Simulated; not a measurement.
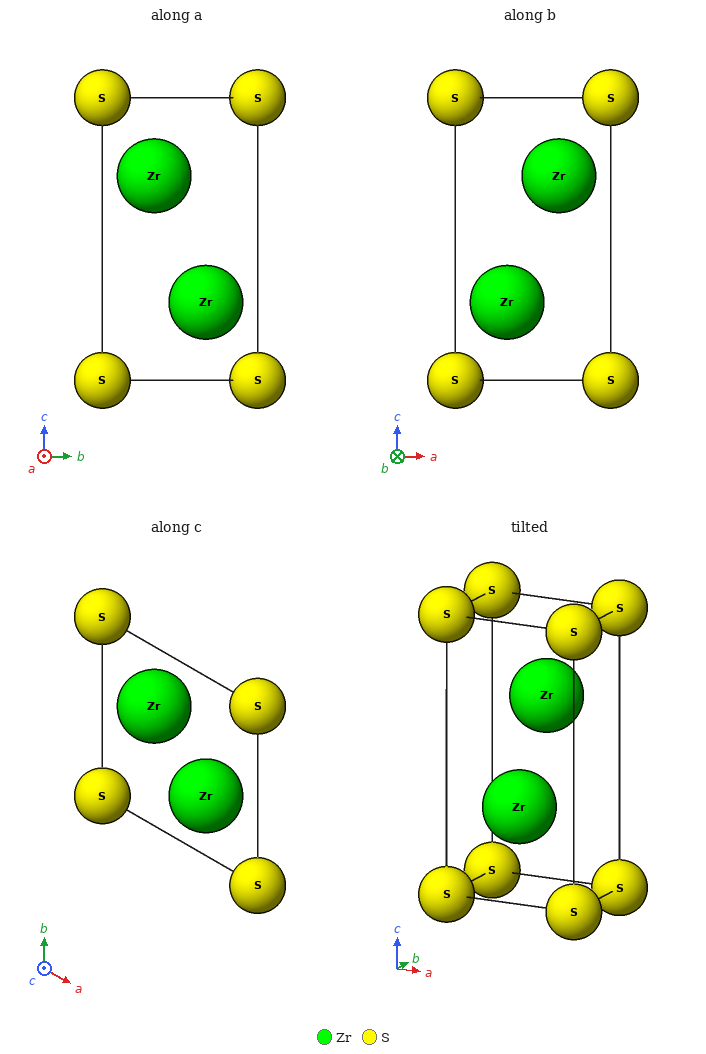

This spheres-only model is shown along the a axis, along the b axis, along the c axis and slightly off an axis. The frame is the conventional unit cell; atoms at its boundary are shown with their periodic copies.

Lattice parameters: a = 3.5490 Å, b = 3.5490 Å, c = 5.5957 Å, α = 90.000°, β = 90.000°, γ = 120.000°.

Give the structure in the form of a CIF with its space group and independent sites, with free fractional coordinates to two decimals.

```cif
data_structure
_symmetry_space_group_name_H-M 'P -3 m 1'
_symmetry_Int_Tables_number 164
_cell_length_a 3.5490
_cell_length_b 3.5490
_cell_length_c 5.5957
_cell_angle_alpha 90.000
_cell_angle_beta 90.000
_cell_angle_gamma 120.000
_cell_volume 61.04
loop_
_atom_site_label
_atom_site_type_symbol
_atom_site_symmetry_multiplicity
_atom_site_Wyckoff_symbol
_atom_site_fract_x
_atom_site_fract_y
_atom_site_fract_z
_atom_site_occupancy
Zr1 Zr 2 d 0.3333 0.6667 0.28 1
S1 S 1 a 0.00 0.00 0.00 1
```

The cell started as a structure type filled with these elements by a generator (whether the compound takes this form wasn't checked). Cell shown after relaxation with the program, DFT PBE, scalar-relativistic, plane waves, PAW.

A run of the PBE cell relaxation behind this (3 atoms in its input) took 1.8 min of wall time on one thread of Arm Neoverse V2, with a peak memory of 0.55 GiB. The command was `dft run input.yaml --threads 1 --pin off --max-ram 2560MiB --backend cpu --events-out ev --progress --plain --runs-dir out`. The host was shared, and the program was a development build.
